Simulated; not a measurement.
# HfO₂: what the fields show

Input file:

```
crystal:
  lattice:
    - [-0.1753924679, 2.4802489664, 2.4802489664]
    - [2.4802489664, -0.1753924679, 2.4802489664]
    - [2.4802489664, 2.4802489664, -0.1753924679]
  atoms:
    - { symbol: Hf, position: [0.0, 0.0, 0.0] }
    - { symbol: O, position: [0.2558979273, 0.2558979273, 0.2558979273] }
    - { symbol: O, position: [0.7441020727, 0.7441020727, 0.7441020727] }
kpoints:
  mp_grid: { grid: [8, 8, 8] }
  band_path:
    path:
      - [0.0, 0.0, 0.0]
      - [0.5, 0.0, 0.5]
      - [0.625, 0.25, 0.625]
      - [0.375, 0.375, 0.75]
      - [0.5, 0.5, 0.5]
      - [0.5, 0.25, 0.75]
    npoints: 1
hamiltonian:
  xc: r2scan
scf:
  occupations: { method: fixed }
  n_extra_bands: 4
output:
  forces: true
  stress: true
  eigenvalues: true
  write_density: true
  write_potential: true
  elf: true
  volumetric_format: npy
```

Launched as:

```sh
dft run input.yaml --threads 2 --pin off --max-ram 2211MiB --backend cpu --events-out ev --progress --plain --runs-dir out
```

Below, planes, directions and counts refer to the conventional cell (a = 3.76 Å, b = 3.76 Å, c = 8.29 Å, α = 90.00°, β = 90.00°, γ = 120.00°).

Space group R-3m; started from the fluorite prototype, which need not be the ambient phase; changed on purpose from its base cell (epitaxial 111 strain +5.0%); computed pressure about −9 GPa in this cell.

All numbers below come from an electronic-structure code, DFT, r2SCAN, plane waves, PAW.

In a PAW calculation such maps are meaningful between the atoms, not at the nuclei.

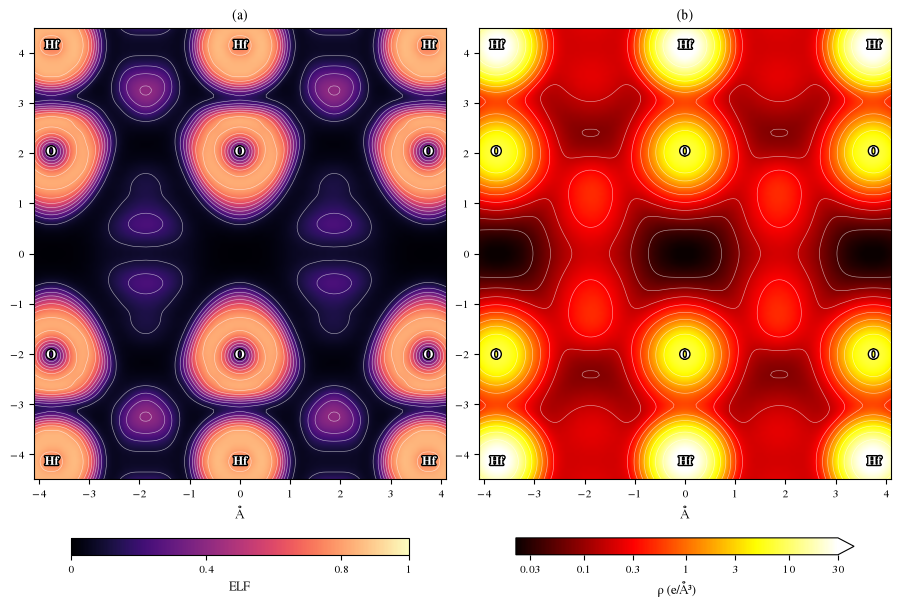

Figure 1. (a) electron localisation function; (b) valence electron density on the (100) plane of the conventional cell.

> What do the fields say about this system?

The plane passes through Hf and O nuclei. Hf–O (2.12 Å): ρ at the midpoint is about 0.7 e/Å³; the ELF peaks at about 0.85 in the valence shell of O, 0.6 Å from its nucleus, and drops to about 0.20 between the two atoms: no shared electron pair shows on this line. Between the atoms the lowest density in this plane is 0.02 e/Å³. The features right at Hf lie inside the PAW spheres, where the map follows smoothed inner orbitals and isn't to be read closely.

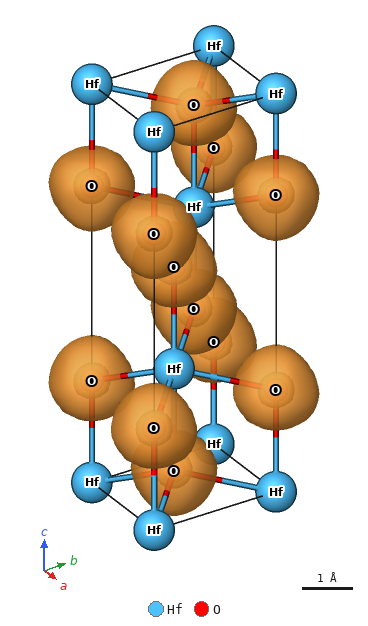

Figure 2. Isosurface of the electron localisation function at 0.7 (orange), seen slightly off an axis. Core shells and regions of very low density are left out. Sticks mark near contacts.

> What do the ELF domains correspond to?

The surface consists of six regions wrapped around O (the valence shell of each), counted in one cell of 9 atoms. Regions shared between cells count once. Along the contacts the grid gives the following. Hf–O (2.26 Å): the ELF peaks at about 0.85 in the valence shell of O, 0.7 Å from its nucleus, and drops to about 0.15 between the two atoms (no localised pair shows between them).

> Does the calculation give a band gap?

It is gapped, with a Kohn–Sham gap of 4.3 eV on the k-point mesh, an upper bound to the gap of this method.

The r2SCAN single point behind this (3 atoms in its input) took 8.9 s (wall time) on 2 threads (processor not recorded). The program was a development build.
